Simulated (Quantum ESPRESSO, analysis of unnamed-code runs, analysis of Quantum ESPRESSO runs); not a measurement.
## Al-H pair in Si: local vibrational mode, PBE (Quantum ESPRESSO)

Subject: Al-H pair in Si. Wanted: its local vibrational mode, in one set-up (PBE, GBRV 1.5 PBE, 64-site cell, PBE lattice, k: the zone centre alone, anharmonic cut along the mode). The model is a cell of 64 host atoms with Al put on another atom's site and H put in between. The frequencies come from force constants among the defect atom and its neighbours, with the masses of the isotopes named.

Measured beforehand: Si-H stretch, 1H: 2201 cm⁻¹, by IR absorption (quoted in “Local vibrational modes of impurities in silicon”, 2008, M.D. McCluskey, quoting earlier work (1987)). The calculation is set beside it at the end.

Program: Quantum ESPRESSO 7.5. Level of theory: Quantum ESPRESSO plane-wave DFT, PBE, GBRV 1.5 PBE potentials; relaxation of all atoms of a defect supercell. Results are calculated unless marked as measured.

## (1) The starting structure

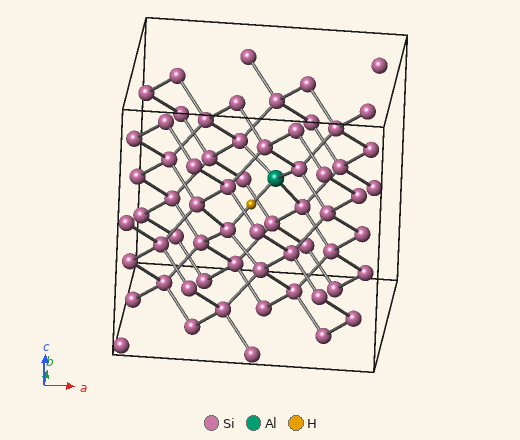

The starting structure, seen slightly off an axis (silicon pink, aluminium teal, hydrogen orange). Bonds to atoms that aren't drawn are left out.

The cell holds 65 atoms: 63 Si, 1 Al and 1 H. Cell: a = 10.936 Å, b = 10.936 Å, c = 10.936 Å, α = 90.0°, β = 90.0°, γ = 90.0°. It derives from Si (space group Fd-3m). Nearest the centre at fractional (0.346, 0.346, 0.346): H65 at 0.55 Å, Al8 at 1.00 Å, Si4 at 2.07 Å, Si42 at 2.60 Å, Si49 at 2.61 Å, Si27 at 2.62 Å, Si6 at 3.43 Å, Si7 at 3.43 Å.

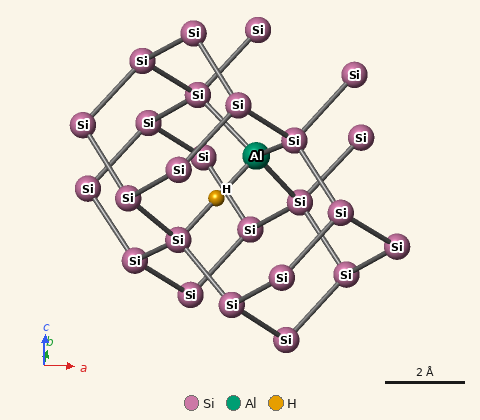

The atoms within 5 Å of the centre.

The host's primitive cell comes from a first run (Quantum ESPRESSO plane-wave DFT, PBE, GBRV 1.5 PBE potentials; relaxation of cell and atoms of a defect-free cell): vectors of 3.867, 3.867 and 3.867 Å. That is 20.44 Å³ an atom, 2.1 % over the diffraction cell's volume. The supercell is built on it.

## (2) Relaxation, charge 0

Every later number rests on the structure around the defect, so the atoms are relaxed at the host's lattice first.

Input file pw.in:

```
&CONTROL
  calculation = 'relax'
  prefix = 'pwscf'
  outdir = './tmp'
  pseudo_dir = './pseudo'
  tprnfor = .true.
  disk_io = 'low'
  nstep = 70
  forc_conv_thr = 0.00039
  etot_conv_thr = 0.0001
/
&SYSTEM
  ibrav = 0
  nat = 65
  ntyp = 3
  ecutwfc = 45
  ecutrho = 360
  nbnd = 132
  occupations = 'smearing'
  smearing = 'fd'
  degauss = 0.00073499
  nosym = .true.
/
&ELECTRONS
  conv_thr = 6d-08
  electron_maxstep = 100
  mixing_beta = 0.5
/
&IONS
  ion_dynamics = 'bfgs'
/
ATOMIC_SPECIES
Si    28.0850 si_pbe_v1.uspp.F.UPF
Al    26.9815 al_pbe_v1.uspp.F.UPF
H      1.0080 h_pbe_v1.4.uspp.F.UPF
CELL_PARAMETERS angstrom
  10.9364688678    0.0000000000    0.0000000000
   0.0000000000   10.9364688678    0.0000000000
   0.0000000000    0.0000000000   10.9364688678
ATOMIC_POSITIONS crystal
Si     0.0013992267   -0.0005845512    0.2489778608
Si     0.0011629847    0.2499004570   -0.0014077861
Si     0.2484778139    0.0008177176    0.0005988251
Si     0.2365617179    0.2380023920    0.2354445329
Si     0.1236517301    0.1240852055    0.3741695645
Si     0.1263169839    0.3756142303    0.1238897845
Si     0.3767869995    0.1246131646    0.1250359888
Al     0.3992909645    0.3995091859    0.3971776511
Si     0.0014439496   -0.0006173784    0.7490628994
Si     0.0006890683    0.2512675665    0.5011237277
Si     0.2485414960    0.0004280394    0.5010167854
Si     0.2517234787    0.2503233119    0.7494809678
Si     0.1244625291    0.1234681409    0.8758419245
Si     0.1248495491    0.3765825352    0.6240959807
Si     0.3732849756    0.1243867803    0.6251641858
Si     0.3756135070    0.3762822128    0.8738494160
Si     0.0000348885    0.4982940818    0.2493420260
Si     0.0004473223    0.7486789839    0.0011828454
Si     0.2510087814    0.4986987668    0.0007958997
Si     0.2494696512    0.7491098641    0.2515068816
Si     0.1262511693    0.6263161737    0.3747842081
Si     0.1252138173    0.8733824351    0.1258258753
Si     0.3756585686    0.6243902008    0.1265933412
Si     0.3767470381    0.8744614946    0.3750466242
Si     0.0003474572    0.5009262997    0.7484619667
Si     0.0016331671    0.7507405757    0.4996413681
Si     0.2489217796    0.4999799243    0.5014769366
Si     0.2495344076    0.7485383189    0.7509954979
Si     0.1250609850    0.6263703002    0.8737905116
Si     0.1254407215    0.8743418583    0.6233516923
Si     0.3745172436    0.6245596600    0.6267080255
Si     0.3763589402    0.8742994831    0.8739965751
Si     0.5010368102    0.0008465669    0.2487539450
Si     0.4988356272    0.2487668482   -0.0006840150
Si     0.7481925219   -0.0001316212   -0.0002449549
Si     0.7498600746    0.2488702263    0.2514312010
Si     0.6238216539    0.1251072870    0.3736056206
Si     0.6241251108    0.3765062370    0.1244431131
Si     0.8767120385    0.1245872974    0.1245071463
Si     0.8733291534    0.3751862211    0.3757196509
Si     0.5001434144   -0.0017144629    0.7493800377
Si     0.4986854446    0.2489177529    0.4993329248
Si     0.7492915017    0.0016670288    0.4997483074
Si     0.7515199857    0.2499811969    0.7510166582
Si     0.6265625752    0.1243640087    0.8742941829
Si     0.6238178889    0.3763779506    0.6252194752
Si     0.8735381441    0.1242450517    0.6242016677
Si     0.8745545696    0.3758127693    0.8734235160
Si     0.4985954217    0.5010541221    0.2494898132
Si     0.4998507114    0.7488286452   -0.0013964042
Si     0.7488014944    0.4998257339   -0.0013702262
Si     0.7511466791    0.7498437620    0.2514159876
Si     0.6268069429    0.6247210663    0.3749618248
Si     0.6237477955    0.8751789523    0.1263207059
Si     0.8748850742    0.6231969054    0.1247172526
Si     0.8764149211    0.8741004409    0.3742698659
Si     0.4995487881    0.5017545155    0.7497502260
Si     0.5005562993    0.7490434312    0.5014559572
Si     0.7513576072    0.5004457076    0.5011412937
Si     0.7514352498    0.7510936803    0.7502970275
Si     0.6252235438    0.6245627230    0.8767615678
Si     0.6234019299    0.8742666151    0.6255026158
Si     0.8751249983    0.6247829420    0.6231884909
Si     0.8750590678    0.8732002525    0.8753189417
H      0.3159819830    0.3180354507    0.3156715434
K_POINTS gamma
```

Run with:

```console
> OMP_NUM_THREADS=1 mpirun -n 4 pw.x -in pw.in > pw.out
```

What it wrote:

```text
This program is part of the open-source Quantum ESPRESSO suite
     for quantum simulation of materials; please cite
         "P. Giannozzi et al., J. Phys.:Condens. Matter 21 395502 (2009);
         "P. Giannozzi et al., J. Phys.:Condens. Matter 29 465901 (2017);
         "P. Giannozzi et al., J. Chem. Phys. 152 154105 (2020);
          URL
     in publications or presentations arising from this work. More details at

     gamma-point specific algorithms are used

     Subspace diagonalization in iterative solution of the eigenvalue problem:
     a serial algorithm will be used

     --------------------
     sticks:   dense  smooth     PW     G-vecs:    dense   smooth      PW
     Min        3064    1529    382               254588    90021   11254
     Max        3065    1532    384               254593    90024   11259
     Sum       12257    6125   1533              1018357   360093   45025

     Using Slab Decomposition

     bravais-lattice index     =            0
     lattice parameter (alat)  =      20.6669  a.u.
     unit-cell volume          =    8827.3016 (a.u.)^3
     number of atoms/cell      =           65
     number of atomic types    =            3
     number of electrons       =       256.00
     number of Kohn-Sham states=          132
     kinetic-energy cutoff     =      45.0000  Ry
     charge density cutoff     =     360.0000  Ry
     scf convergence threshold =      6.0E-08
     mixing beta               =       0.5000
     number of iterations used =            8  plain     mixing
     energy convergence thresh.=      1.0E-04
     force convergence thresh. =      3.9E-04
     Exchange-correlation=  SLA  PW   PBX  PBC
                           (   1   4   3   4   0   0   0)
     nstep                     =           70

     celldm(1)=  20.666931  celldm(2)=   0.000000  celldm(3)=   0.000000
     celldm(4)=   0.000000  celldm(5)=   0.000000  celldm(6)=   0.000000

     crystal axes: (cart. coord. in units of alat)
               a(1) = (   1.000000   0.000000   0.000000 )
               a(2) = (   0.000000   1.000000   0.000000 )
               a(3) = (   0.000000   0.000000   1.000000 )

     reciprocal axes: (cart. coord. in units 2 pi/alat)
               b(1) = (  1.000000  0.000000  0.000000 )
               b(2) = (  0.000000  1.000000  0.000000 )
               b(3) = (  0.000000  0.000000  1.000000 )

     PseudoPot. # 1 for Si read from file:
     si_pbe_v1.uspp.F.UPF
     Pseudo is Ultrasoft + core correction, Zval =  4.0
     Generated by new atomic code, or converted to UPF format
     Using radial grid of  899 points,  6 beta functions with:
                l(1) =   0
                l(2) =   0
                l(3) =   1
                l(4) =   1
                l(5) =   2
                l(6) =   2
     Q(r) pseudized with  8 coefficients,  rinner =    0.900   0.900   0.900
                                                       0.900   0.900

     PseudoPot. # 2 for Al read from file:
     al_pbe_v1.uspp.F.UPF
     Pseudo is Ultrasoft + core correction, Zval =  3.0
     Generated by new atomic code, or converted to UPF format
     Using radial grid of  893 points,  3 beta functions with:
                l(1) =   0
                l(2) =   1
                l(3) =   2
     Q(r) pseudized with  8 coefficients,  rinner =    0.900   0.900   0.900
                                                       0.900   0.900

     PseudoPot. # 3 for H  read from file:
     h_pbe_v1.4.uspp.F.UPF
     Pseudo is Ultrasoft, Zval =  1.0
     Generated by new atomic code, or converted to UPF format
     Using radial grid of  615 points,  2 beta functions with:
                l(1) =   0
                l(2) =   0
     Q(r) pseudized with  8 coefficients,  rinner =    0.700

     atomic species   valence    mass     pseudopotential
     Si                4.00    28.08500     Si( 1.00)
     Al                3.00    26.98150     Al( 1.00)
     H                 1.00     1.00800     H ( 1.00)

     No symmetry found

   Cartesian axes

     site n.     atom                  positions (alat units)
         1        Si     tau(   1) = (   0.0013992  -0.0005846   0.2489779  )
         2        Si     tau(   2) = (   0.0011630   0.2499005  -0.0014078  )
         3        Si     tau(   3) = (   0.2484778   0.0008177   0.0005988  )
         4        Si     tau(   4) = (   0.2365617   0.2380024   0.2354445  )
         5        Si     tau(   5) = (   0.1236517   0.1240852   0.3741696  )
         6        Si     tau(   6) = (   0.1263170   0.3756142   0.1238898  )
         7        Si     tau(   7) = (   0.3767870   0.1246132   0.1250360  )
         8        Al     tau(   8) = (   0.3992910   0.3995092   0.3971777  )
         9        Si     tau(   9) = (   0.0014439  -0.0006174   0.7490629  )
        10        Si     tau(  10) = (   0.0006891   0.2512676   0.5011237  )
        11        Si     tau(  11) = (   0.2485415   0.0004280   0.5010168  )
        12        Si     tau(  12) = (   0.2517235   0.2503233   0.7494810  )
        13        Si     tau(  13) = (   0.1244625   0.1234681   0.8758419  )
        14        Si     tau(  14) = (   0.1248495   0.3765825   0.6240960  )
        15        Si     tau(  15) = (   0.3732850   0.1243868   0.6251642  )
        16        Si     tau(  16) = (   0.3756135   0.3762822   0.8738494  )
        17        Si     tau(  17) = (   0.0000349   0.4982941   0.2493420  )
[...]
57        Si     tau(  57) = (   0.4995488   0.5017545   0.7497502  )
        58        Si     tau(  58) = (   0.5005563   0.7490434   0.5014560  )
        59        Si     tau(  59) = (   0.7513576   0.5004457   0.5011413  )
        60        Si     tau(  60) = (   0.7514352   0.7510937   0.7502970  )
        61        Si     tau(  61) = (   0.6252235   0.6245627   0.8767616  )
        62        Si     tau(  62) = (   0.6234019   0.8742666   0.6255026  )
        63        Si     tau(  63) = (   0.8751250   0.6247829   0.6231885  )
        64        Si     tau(  64) = (   0.8750591   0.8732003   0.8753189  )
        65        H      tau(  65) = (   0.3159820   0.3180355   0.3156715  )

     number of k points=     1  Fermi-Dirac smearing, width (Ry)=  0.0007
                       cart. coord. in units 2pi/alat
        k(    1) = (   0.0000000   0.0000000   0.0000000), wk =   2.0000000

     Dense  grid:   509179 G-vectors     FFT dimensions: ( 125, 125, 125)

     Smooth grid:   180047 G-vectors     FFT dimensions: (  90,  90,  90)

     Initial potential from superposition of free atoms

     starting charge     255.9552, renormalised to     256.0000
[...]
atom    6 type  1   force =    -0.00018314   -0.00002992   -0.00017604
     atom    7 type  1   force =     0.00012805   -0.00013144   -0.00014386
     atom    8 type  2   force =    -0.00009674   -0.00022621   -0.00004456
     atom    9 type  1   force =     0.00017099    0.00017901   -0.00006437
     atom   10 type  1   force =    -0.00012503    0.00006046   -0.00000140
     atom   11 type  1   force =     0.00004351   -0.00015488   -0.00003733
     atom   12 type  1   force =    -0.00005832   -0.00010831    0.00017006
     atom   13 type  1   force =    -0.00010432   -0.00007010    0.00009496
     atom   14 type  1   force =     0.00007710    0.00001764   -0.00000601
     atom   15 type  1   force =     0.00007073   -0.00005251    0.00015716
     atom   16 type  1   force =    -0.00004957    0.00002870   -0.00005919
[...]
Total force =     0.001701     Total SCF correction =     0.000032
     Energy error            =      6.8E-06 Ry
     Gradient error          =      3.9E-04 Ry/Bohr

     number of scf cycles    =  18
     number of bfgs steps    =  17

     energy             old  =    -611.8968537941 Ry
     energy             new  =    -611.8968606336 Ry

     CASE: energy            _new < energy            _old

     new trust radius        =       0.0019426669 bohr
     new conv_thr            =       0.0000000006 Ry

ATOMIC_POSITIONS (crystal)
Si              -0.0018605008       -0.0021085734        0.2492903496
Si              -0.0022107226        0.2492647330       -0.0024585411
Si               0.2495334620       -0.0021268550       -0.0021015699
Si               0.2309958343        0.2309533841        0.2307924291
Si               0.1205312571        0.1202166833        0.3769055437
Si               0.1200988549        0.3766251415        0.1198894672
Si               0.3770720894        0.1201884174        0.1203321204
Al               0.4005022294        0.4002097368        0.4002583284
Si               0.0000399673       -0.0002747904        0.7494596040
Si              -0.0003981131        0.2507919533        0.5003129928
Si               0.2510867958       -0.0006792172        0.5003349986
Si               0.2503147470        0.2501015353        0.7497385538
Si               0.1250660018        0.1248267805        0.8740819189
Si               0.1237690713        0.3754345371        0.6266900290
Si               0.3756645165        0.1235113962        0.6266926156
Si               0.3752751251        0.3749986877        0.8744349228
[...]
NEW-OLD atomic charge density approx. for the potential

     negative rho (up, down):  1.851E-05 0.000E+00

     Self-consistent Calculation

     iteration #  1     ecut=    45.00 Ry     beta= 0.50
     Davidson diagonalization with overlap
     ethr =  1.00E-06,  avg # of iterations =  2.0

     Threshold (ethr) on eigenvalues was too large:
     Diagonalizing with lowered threshold

     Davidson diagonalization with overlap
     ethr =  3.38E-10,  avg # of iterations =  8.0

     negative rho (up, down):  1.898E-05 0.000E+00

     total energy              =    -611.89686478 Ry
     estimated scf accuracy    <       0.00000132 Ry

     iteration #  2     ecut=    45.00 Ry     beta= 0.50
     Davidson diagonalization with overlap
     ethr =  5.15E-10,  avg # of iterations =  2.0

     negative rho (up, down):  1.920E-05 0.000E+00

     total energy              =    -611.89686489 Ry
     estimated scf accuracy    <       0.00000032 Ry

     iteration #  3     ecut=    45.00 Ry     beta= 0.50
     Davidson diagonalization with overlap
     ethr =  1.26E-10,  avg # of iterations =  2.0

     negative rho (up, down):  1.936E-05 0.000E+00

     total energy              =    -611.89686494 Ry
     estimated scf accuracy    <       0.00000012 Ry

     iteration #  4     ecut=    45.00 Ry     beta= 0.50
     Davidson diagonalization with overlap
     ethr =  4.67E-11,  avg # of iterations =  2.0

     negative rho (up, down):  1.942E-05 0.000E+00

     total energy              =    -611.89686495 Ry
     estimated scf accuracy    <       0.00000002 Ry

     iteration #  5     ecut=    45.00 Ry     beta= 0.50
     Davidson diagonalization with overlap
     ethr =  8.00E-12,  avg # of iterations =  4.0

     negative rho (up, down):  1.944E-05 0.000E+00

     total energy              =    -611.89686496 Ry
     estimated scf accuracy    <          5.2E-09 Ry

     iteration #  6     ecut=    45.00 Ry     beta= 0.50
     Davidson diagonalization with overlap
     ethr =  2.02E-12,  avg # of iterations =  4.0

     negative rho (up, down):  1.946E-05 0.000E+00

     End of self-consistent calculation

          k = 0.0000 0.0000 0.0000 ( 22513 PWs)   bands (ev):

[...]
2.2150   2.2595   2.2598   2.2711   2.2713   2.2748   2.2874   2.2877
     2.3028   2.3029   2.3120   2.3160   2.3320   2.3321   2.3457   2.4235
     2.4615   2.4621   2.4889   2.4890   2.6600   2.6604   2.7589   3.1540
     3.1979   3.1980   3.2184   3.2783   3.2784   4.0446   4.0831   4.0833
     4.1388   4.1408   4.1410   4.1460   4.1530   4.1601   4.1603   4.2759
     4.2760   4.5950   4.6363   4.6364   4.6687   4.6884   4.6960   4.6964
     4.7078   4.7262   4.7262   4.7472   4.7474   4.7814   4.7965   4.7965
     4.8321   4.8324   4.8505   5.2157   5.2162   5.9742   6.0681   6.0684
     6.6628   6.6798   6.7649   6.7652

     the Fermi energy is     6.3655 ev

!    total energy              =    -611.89686496 Ry
     estimated scf accuracy    <          2.5E-10 Ry
     smearing contrib. (-TS)   =      -0.00000000 Ry
     internal energy E=F+TS    =    -611.89686496 Ry

     The total energy is F=E-TS. E is the sum of the following terms:
     one-electron contribution =     156.88222054 Ry
     hartree contribution      =      37.94170636 Ry
     xc contribution           =    -276.47030565 Ry
     ewald contribution        =    -530.25048620 Ry

     convergence has been achieved in   6 iterations

     negative rho (up, down):  1.946E-05 0.000E+00

     Forces acting on atoms (cartesian axes, Ry/au):

[...]
atom   58 type  1   force =     0.00003424    0.00018164    0.00005456
     atom   59 type  1   force =     0.00017634    0.00003956    0.00012812
     atom   60 type  1   force =     0.00007799    0.00007757   -0.00006023
     atom   61 type  1   force =     0.00015243    0.00020668    0.00012750
     atom   62 type  1   force =     0.00020955   -0.00002498    0.00015206
     atom   63 type  1   force =    -0.00007212    0.00021459    0.00011408
     atom   64 type  1   force =    -0.00010359   -0.00006593   -0.00002946
     atom   65 type  3   force =     0.00004522    0.00035572    0.00003303

     Total force =     0.001358     Total SCF correction =     0.000020
     Energy error            =      4.3E-06 Ry
     Gradient error          =      3.6E-04 Ry/Bohr

     bfgs converged in  19 scf cycles and  18 bfgs steps
     (criteria: energy <  1.0E-04 Ry, force <  3.9E-04 Ry/Bohr)

     End of BFGS Geometry Optimization

     Final energy             =    -611.8968649588 Ry

     File ./tmp/pwscf.bfgs deleted, as requested
Begin final coordinates

ATOMIC_POSITIONS (crystal)
[...]
Si               0.5001961691        0.7493881206        0.5000323739
Si               0.7496828706        0.4999492823        0.4999732855
Si               0.7500693637        0.7498287946        0.7498889325
Si               0.6249865426        0.6247272214        0.8747178363
Si               0.6249893671        0.8747084382        0.6248029432
Si               0.8749663369        0.6247723670        0.6247784010
Si               0.8751451687        0.8748605554        0.8749378843
H                0.3090911579        0.3122645405        0.3087735581
End final coordinates

=------------------------------------------------------------------------------=
   JOB DONE.
=------------------------------------------------------------------------------=
```

It took 13 min on 4 MPI ranks of Arm Neoverse V2, shared host; peak memory 3.6 GiB.

[end of part 1 of 3]

[Logs are printed without paths, hosts, clocks, repeated set-up lines and the standing remarks that a program may print on its own settings, such as how far it seeks lower states.]

[Hosts, paths, dates, database ids (printed as entryN), source tags and the programs' standing remarks are cut or masked in the printed files.]

[For some hosts the program warned that the k-mesh of the response run may be too coarse for force constants and the static dielectric constant; such warnings are not shown here.]
